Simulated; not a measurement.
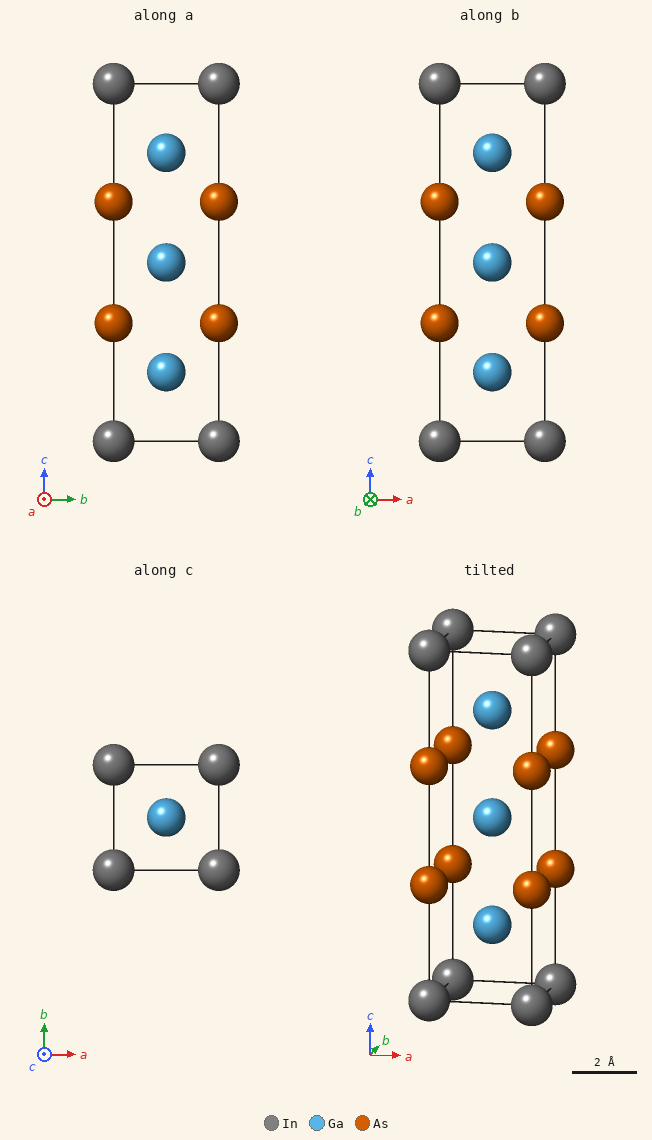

Spheres-only model, viewed along the a axis, along the b axis, along the c axis and slightly off an axis. Atoms at the boundary of the conventional unit cell (the box) are drawn once for each face, edge or corner they touch.

Lattice parameters: a = 3.328 Å, b = 3.328 Å, c = 11.298 Å, α = 90.00°, β = 90.00°, γ = 90.00°.

Put the structure into a table of Wyckoff sites, with free fractional coordinates to two decimals.

Space group P4/mmm (No. 123).
```tsv
atom	site	x	y	z
In	1a	0.00	0.00	0.00
Ga	2h	0.50	0.50	0.19
Ga	1d	0.50	0.50	0.50
As	2g	0.00	0.00	0.33
```

The structure was taken from a structure type filled with these elements by a generator (whether the compound takes this form wasn't checked). The picture shows the end point of a geometry optimisation with the program, DFT PBE, scalar-relativistic, plane waves, PAW.

Cost: the PBE cell relaxation behind this (6 atoms in its input) took 7.9 min (wall time) on one thread of Intel Xeon at 2.5 GHz (Skylake/Cascade Lake), with a peak memory of 0.71 GiB. The host was shared, so the time is rough. The program was a development build.
